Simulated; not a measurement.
# MgTe (wurtzite type): independent-particle optics

How does MgTe (wurtzite type) absorb light if electrons and holes don't interact? Plan: HSE06 for the gap; optics with PBE on 6×6×4; optics with r2SCAN on 6×6×4; optics with PBE and scissors to the HSE06 gap on 6×6×4; optics with PBE with spin-orbit coupling on 6×6×2.

Method: plane waves, PAW; no local fields, no excitons.

**1. The structure to begin with**

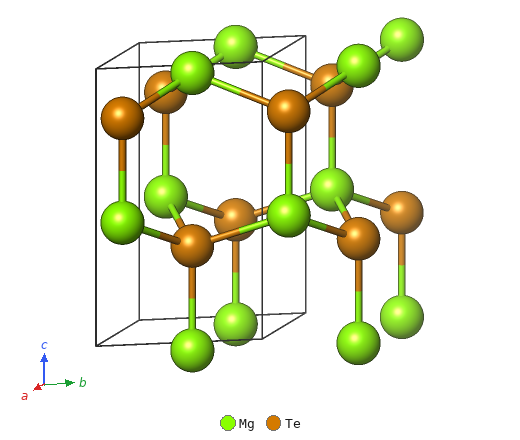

Start, viewed slightly off an axis; magnesium green, tellurium orange. 2×2×1 cells are drawn. Atoms on the faces are drawn again on the opposite ones.

Structure file:

```cif
data_structure
_symmetry_space_group_name_H-M 'P 1'
_symmetry_Int_Tables_number 1
_cell_length_a 4.5776
_cell_length_b 4.5776
_cell_length_c 7.4551
_cell_angle_alpha 90.000
_cell_angle_beta 90.000
_cell_angle_gamma 120.000
_cell_volume 135.29
loop_
_atom_site_label
_atom_site_type_symbol
_atom_site_fract_x
_atom_site_fract_y
_atom_site_fract_z
_atom_site_occupancy
Mg1 Mg 0.33333 0.66667 0.99939 1
Mg2 Mg 0.66667 0.33333 0.49939 1
Te1 Te 0.33333 0.66667 0.37561 1
Te2 Te 0.66667 0.33333 0.87561 1
```

The cell was relaxed beforehand with r2SCAN; those runs aren't shown. Spin-orbit coupling, which matters for Te, is in the runs so named alone.

**2. HSE06 levels at special points**

Contents of input.yaml:

```yaml
crystal:
  lattice:
    - [4.5776356408, 0.0, 0.0]
    - [-2.2888178204, 3.9643487542, 0.0]
    - [0.0, 0.0, 7.4550892847]
  atoms:
    - { symbol: Mg, position: [0.3333333333, 0.6666666667, -0.0006080512] }
    - { symbol: Mg, position: [0.6666666667, 0.3333333333, 0.4993919488] }
    - { symbol: Te, position: [0.3333333333, 0.6666666667, 0.3756080512] }
    - { symbol: Te, position: [0.6666666667, 0.3333333333, 0.8756080512] }
kpoints:
  mp_grid: { grid: [6, 6, 2] }
  band_path:
    path:
      - [0.0, 0.0, 0.0]
      - [0.5, 0.0, 0.0]
      - [0.3333333333, 0.3333333333, 0.0]
      - [0.0, 0.0, 0.5]
      - [0.5, 0.0, 0.5]
      - [0.3333333333, 0.3333333333, 0.5]
      - [-0.010417, 0.005208, 0.0]
    npoints: 1
hamiltonian:
  xc: hse06
scf:
  occupations: { method: fixed }
  n_extra_bands: 5
output:
  forces: true
  stress: true
  eigenvalues: true
  write_density: true
  write_potential: true
  elf: true
  volumetric_format: npy
```

Started as:

```
$ dft run input.yaml --threads 4 --pin off --max-ram 3686MiB --backend cpu --events-out ev --progress --plain --runs-dir out
```

What it wrote (excerpt; [...] marks lines left out):

```text
Warning: output.stress: scf.convergence.dr2_threshold = 1e-7 eV (the SCF's general default) is looser than the 4e-10 eV advised for a printed stress (1e-10 eV for each atom of the cell: 4). What an SCF threshold leaves in a stress goes as its square root, and in the free energy as the [...]
Warning: output.stress: scf.exx.energy_threshold = 1e-6 eV is looser than the 4e-8 eV advised for a stress under a hybrid functional (1e-8 eV for each atom of the cell: 4). Every SCF of the exchange loop can meet its threshold on dr2 while the loop round them stops early: no threshold on [...]
Warning: RAYON_NUM_THREADS=4 ignored (pool sized by the plan → 4); use --threads N
scf.n_extra_bands = 5 over 26 filled bands (N_el = 52.0): the run solves 31 bands
[...]
Pseudopotentials: kind: paw
Pseudopotential: Mg, paw, valence charge 10, recommended cutoff 420 eV (normal), Mg.paw
Pseudopotential: Te, paw, valence charge 16, recommended cutoff 420 eV (normal), Te.paw
Functional definition: HSE06
[...]
NSCF: frozen V_eff on 7 k-points
hybrid SCF converged: 2 outer / 10 inner (+2 warm-up), last move |dexx| = 3.34e-7 eV, tail = 3.00e-8 eV
Stability not checked: this state was not tested for a lower state beside it, because the functional holds exact exchange (a hybrid, or Hartree-Fock), whose exchange loop this test does not read (fock_operator; see scf.lower_state_search)
Free energy (F): -17820.971489 eV
Frozen-core exchange: fock
[...]
E sigma→0 (E₀):  -17820.971489 eV
Fermi energy:    3.769871 eV
[...]
--- Forces (eV/Å), atoms counted from 1 ---
  atom   1  Mg     0.00000000    -0.00000000    -0.00229577
  atom   2  Mg     0.00000000     0.00000000    -0.00229577
  atom   3  Te     0.00000000     0.00000000     0.00229276
  atom   4  Te     0.00000000    -0.00000000     0.00229276
[...]
--- Stress (GPa, compression-positive) ---
       -0.058306       0.000000       0.000000
        0.000000      -0.058306       0.000000
        0.000000       0.000000      -0.082452
  P = ⅓ Tr σ = -0.0664 GPa (-0.664 kbar)
--- Band table (eV; the first three rows and the last of 14) ---
[...]
```

It took 82 s on 4 threads of Arm Neoverse V1, shared host; peak memory 2.1 GiB.

HSE06 puts the least direct gap over the mesh and the named points at 3.317 eV, and the least gap at 3.317 eV.

**3. Optics, PBE**

Contents of input.yaml:

```yaml
crystal:
  lattice:
    - [4.5776356408, 0.0, 0.0]
    - [-2.2888178204, 3.9643487542, 0.0]
    - [0.0, 0.0, 7.4550892847]
  atoms:
    - { symbol: Mg, position: [0.3333333333, 0.6666666667, -0.0006080512] }
    - { symbol: Mg, position: [0.6666666667, 0.3333333333, 0.4993919488] }
    - { symbol: Te, position: [0.3333333333, 0.6666666667, 0.3756080512] }
    - { symbol: Te, position: [0.6666666667, 0.3333333333, 0.8756080512] }
kpoints:
  mp_grid: { grid: [6, 6, 4] }
hamiltonian:
  xc: pbe
scf:
  occupations: { method: fixed }
output:
  optics:
    e_range: [0, 15]
    de: 0.05
    sigma: 0.1
    bands: { spectra_wanted_up_to: 15 }
```

Started as:

```
$ dft run input.yaml --threads 4 --pin off --max-ram 3686MiB --backend cpu --events-out ev --progress --plain --runs-dir out
```

What it wrote:

```text
Warning: RAYON_NUM_THREADS=4 ignored (pool sized by the plan → 4); use --threads N
Engine: dft, aarch64-unknown-linux-gnu
[... 3 set-up lines as earlier in the session ...]
Functional definition: PBE
  parameter kappa = 0.804
  parameter beta = 0.06672455060314922
  exchange = pbe_x(kappa = kappa, mu = beta*pi^2/3)
  correlation = pbe_c(beta = beta)
Crystal: 4 atoms, lattice volume = 135.290 Å³
Basis set: ecut = 420 eV, 2647 PW (Γ)
Bands: 32, of which v1, the nominal top of the filled ones, is band 26 counted from 1 (25 counted from 0)
Symmetry: 12 space group operations
Space group: P63mc (ITA 186), of the structure as read, at distance tolerance 5.1e-5 Å
k-points: 21 of 144 (time reversal used)
Non-local potential: Mg, projectors of the file, l = 0: 3, l = 1: 2, l = 2: 1
Non-local potential: Te, projectors of the file, l = 0: 2, l = 1: 2, l = 2: 2, l = 3: 2
PAW form: soft (Blöchl's): semilocal exchange-correlation on the pseudo side does not see the compensation charge
PAW one-centre angular grid: Mg, 110 points (default); XC on 64 Gauss nodes
PAW one-centre angular grid: Te, 590 points (default); XC on 64 Gauss nodes
Initial density: superposition of atomic densities (neutral atoms: chi_scale 0, normalization atom), corrected by the library's trained network
Initial wavefunctions: pseudopotential atomic-orbital guess
Functional: x = pbe(κ = 0.804, μ = 0.2195149727645171), c = pbe(β = 0.06672455060314922)
SCF iter   1: F=—  HF=-17811.047921 eV  |F-HF|=—  |Δ(HF+E_count)|=         —  Δρ=8.14e-4  dr2=1.76e-3  ethr=1.77e-3  ⟨swp⟩=5.0  Hψ=2566  notcnv=0  defer=79
preconditioner: auto → Resta (q_TF=auto, 2.326 Å⁻¹)  ε∞=3.2  [insulator: Δε(μ)=2.450 eV  Ē_g=8.555 eV  n_scr=34 (ndim 8)  ℏωp=12.8 eV  f_vac=0.110  ε∞_Penn≈3.2]
SCF iter   2: F=—  HF=-17811.044607 eV  |F-HF|=—  |Δ(HF+E_count)|=   3.31e-3  Δρ=5.23e-4  dr2=7.94e-4  ethr=3.39e-6  ⟨swp⟩=2.8  Hψ=1359  notcnv=0  defer=82
SCF iter   3: F=—  HF=-17811.044522 eV  |F-HF|=—  |Δ(HF+E_count)|=   8.53e-5  Δρ=2.46e-4  dr2=6.57e-5  ethr=1.53e-6  ⟨swp⟩=2.0  Hψ=1185  notcnv=0  defer=82
SCF iter   4: F=—  HF=-17811.044478 eV  |F-HF|=—  |Δ(HF+E_count)|=   4.44e-5  Δρ=1.09e-4  dr2=1.57e-5  ethr=1.26e-7  ⟨swp⟩=2.1  Hψ=1135  notcnv=0  defer=75
SCF iter   5: F=—  HF=-17811.044480 eV  |F-HF|=—  |Δ(HF+E_count)|=   2.30e-6  Δρ=2.04e-5  dr2=6.89e-7  ethr=3.02e-8  ⟨swp⟩=2.0  Hψ=1183  notcnv=0  defer=43
SCF iter   6: F=—  HF=-17811.044482 eV  |F-HF|=—  |Δ(HF+E_count)|=   2.38e-6  Δρ=1.08e-5  dr2=1.57e-7  ethr=1.32e-9  ⟨swp⟩=2.3  Hψ=1065  notcnv=0  defer=39
SCF iter   7: F=—  HF=-17811.044482 eV  |F-HF|=—  |Δ(HF+E_count)|=   6.48e-8  Δρ=1.35e-6  dr2=3.03e-9  ethr=3.02e-10  ⟨swp⟩=2.0  Hψ=1183  notcnv=0  defer=39
SCF iter   8: F=—  HF=-17811.044482 eV  |F-HF|=—  |Δ(HF+E_count)|=   4.04e-9  Δρ=8.98e-7  dr2=1.06e-9  ethr=5.83e-12  ⟨swp⟩=2.0  Hψ=1141  notcnv=0  defer=39
SCF iter   9: F=—  HF=-17811.044482 eV  |F-HF|=—  |Δ(HF+E_count)|=  3.06e-10  Δρ=1.29e-7  dr2=2.67e-11  ethr=2.04e-12  ⟨swp⟩=2.2  Hψ=1156  notcnv=0  defer=39
SCF iter  10: F=-17811.044482 eV  HF=-17811.044482 eV  |F-HF|=7.28e-12  |Δ(HF+E_count)|=  8.73e-11  Δρ=2.41e-8  dr2=1.42e-12  ethr=1.00e-12  ⟨swp⟩=10.2  Hψ=3159  notcnv=0
SCF 1 converged in 10 iterations: F = -17811.044482 eV  dr2 = 1.42e-12
NSCF: frozen V_eff on 21 k-points
Optics k sum: 0 of 21 k-points
[...]
output.optics: what the bands over the 68 summed would add to eps1, eps2 and the energy-loss function is held between a lower and an upper bound (8 Lanczos steps). eps1, eps2 and their loss function (loss_summed_bands) are given on every row as the summed bands alone make them. Along an axis, on a row where the two bounds hold the loss function to about 1 % of the greater of itself and 0.5 % of |1/eps|, its cell (loss_completed) is given, with the completed eps1 and eps2 that it is formed of (a cell that is left empty reads nan in the table and null in the record). The two bounds hold it so along every axis on all 301 rows up to 15.000 eV. The run works to bound the rows up to 15.000 eV and no higher ones: a peak of the loss function over that energy may be left empty with no warning. To have the run work for it, set output.optics.bands.spectra_wanted_up_to to a higher energy. perfect_screening_sum, loss_f_sum_n_eff and, beside carriers, perfect_screening_limit are those of loss_summed_bands: over the bounded function the two sums would run over rows that are not all bounded, and lack what the bands left out lay past the top of the energy grid. Bounded is said of the bands left out alone, which are those that the basis at basis.ecutwfc holds: it says nothing of that cutoff, of the k-point mesh, of what the sum inside its cells errs by (eps2_relative_error), of the factors of all_electron_strengths, nor of how far the SCF is converged. The bands left out are taken at the k-points, and what their mean over the points' cells stands off that by is in neither bound: the run's estimate of it, which the test of a row counts in, is 0.05 % of |eps| at the most among the values given; where the mean stood off by over 0.5 % the points' spread read 0.1 to 3 times that
SCF converged after 10 iterations
Free energy (F): -17811.044482 eV
Harris-Foulkes:  -17811.044482 eV  (|F-HF|=7.28e-12)
Internal energy: -17811.044482 eV  (E = F + TS)
E sigma→0 (E₀):  -17811.044482 eV
Fermi energy:    4.304819 eV
--- Per-component energies (eV) ---
  E_band       = -1337.260695
  E_kinetic    = 512.671507
  E_local      = -6637.317427  (includes V_loc(G=0)·N_el)
  E_nonlocal   = -428.225235
  E_hartree    = 3159.189606
  E_xc         = -306.451596
  E_vxc        = -282.985425  (∫ρ·V_xc dr)
  E_paw        = -9911.607672  (= ΣΔE_a)
  E_vpaw       = -819.782979  (= ΣTr[D̂ρ^β])
  E_aug_tail   = -0.000355  (compensation charges beyond the density's cutoff)
  E_ewald      = -4199.303310
  E_smearing   = -0.000000  (= −TS)
  E_closure    = 0.000000  (closes the sum)
  Σ components = -17811.044482   (vs F -17811.044482, Δ=0.00e0)
--- Band table (eV; the first three rows and the last of 21) ---
  k-point 0: bands = ["-70.8070", "-70.8070", "-37.5620", "-37.5619", "-37.5611", "-37.5611", "-37.5611", "-37.5611", "-30.7829", "-30.7827", "-30.7821", "-30.7821", "-30.7820", "-30.7820", "-30.7745", "-30.7745", "-30.7741", "-30.7741", "-5.8984", "-5.3025", "1.0879", "3.8261", "3.8261", "4.3019", "4.3019", "4.3048", "6.7665", "7.2951", "9.6049", "9.6049", "9.9641", "10.5707"]
  k-point 1: bands = ["-70.8070", "-70.8070", "-37.5620", "-37.5619", "-37.5611", "-37.5611", "-37.5611", "-37.5611", "-30.7829", "-30.7827", "-30.7821", "-30.7821", "-30.7820", "-30.7820", "-30.7745", "-30.7745", "-30.7742", "-30.7742", "-5.8227", "-5.4038", "1.4232", "3.5190", "3.8897", "3.8897", "4.2254", "4.2254", "7.4466", "7.4613", "9.6387", "9.6387", "9.7267", "10.2858"]
  k-point 2: bands = ["-70.8070", "-70.8070", "-37.5620", "-37.5620", "-37.5611", "-37.5611", "-37.5611", "-37.5611", "-30.7828", "-30.7828", "-30.7821", "-30.7821", "-30.7821", "-30.7821", "-30.7743", "-30.7743", "-30.7743", "-30.7743", "-5.6257", "-5.6257", "2.3218", "2.3218", "4.0511", "4.0511", "4.0511", "4.0511", "7.7684", "7.7684", "9.8597", "9.8597", "9.8597", "9.8597"]
  k-point 20: bands = ["-70.8070", "-70.8070", "-37.5620", "-37.5620", "-37.5612", "-37.5612", "-37.5612", "-37.5612", "-30.7827", "-30.7827", "-30.7820", "-30.7820", "-30.7820", "-30.7820", "-30.7743", "-30.7743", "-30.7742", "-30.7742", "-5.1583", "-5.1583", "1.3811", "1.3811", "2.3997", "2.3997", "3.6898", "3.6898", "8.2001", "8.2001", "9.4586", "9.4586", "10.8855", "10.8855"]
```

Run time: 75 s. Hardware: 4 threads of Arm Neoverse V1, shared host; peak memory 1.2 GiB.

optics.tsv begins:

```
# eps_inf(xx yy zz) = 6.009563 6.009563 6.116512
# eps_inf_bands = all
# eps_inf_summed_bands(xx yy zz) = 5.953570 5.953570 6.060208
# eps_inf_completed(xx yy zz) = 6.009563 6.009563 6.116512
# eps2_relative_error = 0.0009
# eps_inf_relative_error = 0.0037
# f_sum_n_eff(xx yy zz) = 22.837273 22.837273 22.765555 of n_electrons = 52.000000
# n_bands = 68
# n_bands_set_by = photon_energy
# valid_up_to_ev = 22.058897
# least_direct_gap_ev = 2.461672e0 at k(fractional) = 0.000000 0.000000 0.000000, k_point = 0, channel = 0, bands = 25 26 (counted from 0)
```

The dielectric function from optics.tsv (yy equals xx), one row in 6 (narrow peaks fall between the rows):

```
E (eV)  ε₂ xx  ε₂ zz  ε₁ xx  ε₁ zz
  2.25   0.00   0.00   7.50   7.70
  2.55   0.37   0.42   8.37   8.63
  2.85   0.81   0.91   8.86   9.13
  3.15   1.09   1.22   9.75  10.01
  3.45   1.69   1.58  11.80  11.79
  3.75   5.84   5.04  14.01  17.28
  4.05   8.74  12.94  13.50  12.88
  4.35  15.76  18.28  12.04   7.00
  4.65  14.42  10.86  -0.03  -0.47
  4.95   8.37   9.40   0.23   2.12
  5.25  11.03  12.50   1.51   1.34
  5.55   9.56   8.85   0.06  -1.61
  5.85   8.73   8.12  -1.38  -0.51
  6.15   7.49   7.70  -2.01  -2.99
  6.45   7.68   6.48  -2.47  -3.29
  6.75   5.80   5.57  -4.06  -3.84
  7.05   4.07   3.80  -3.36  -3.09
  7.35   3.47   3.48  -3.02  -2.84
  7.65   3.24   3.20  -2.77  -2.53
  7.95   2.45   2.59  -2.78  -2.93
  8.25   2.11   1.92  -2.45  -2.56
  8.55   1.66   1.49  -2.18  -2.10
  8.85   1.43   1.38  -1.91  -1.83
  9.15   1.23   1.16  -1.67  -1.51
  9.45   1.04   0.98  -1.45  -1.39
  9.75   0.89   0.99  -1.28  -1.15
 10.05   0.75   0.77  -1.12  -1.03
 10.35   0.66   0.78  -0.95  -0.88
 10.65   0.55   0.62  -0.79  -0.77
 10.95   0.49   0.61  -0.61  -0.61
 11.25   0.47   0.53  -0.51  -0.57
 11.55   0.41   0.46  -0.37  -0.41
 11.85   0.42   0.47  -0.20  -0.32
 12.15   0.44   0.45  -0.17  -0.30
 12.45   0.50   0.38  -0.10  -0.18
 12.75   0.49   0.39  -0.13  -0.13
 13.05   0.43   0.36  -0.09  -0.05
 13.35   0.39   0.36  -0.05   0.00
 13.65   0.33   0.33   0.01   0.04
 13.95   0.35   0.35   0.13   0.13
 14.25   0.42   0.36   0.12   0.14
 14.55   0.37   0.36   0.09   0.15
 14.85   0.33   0.36   0.10   0.13
```

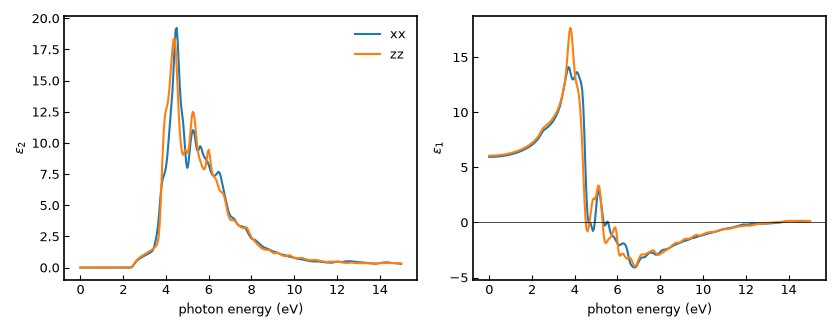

Imaginary (left) and real part (right) of the dielectric function.

Tallest peaks of ε₂ (mean of the periodic axes): 18.6 at 4.45 eV, 11.5 at 5.25 eV, 9.4 at 5.60 eV.

(Continued in part 2 of 3.)
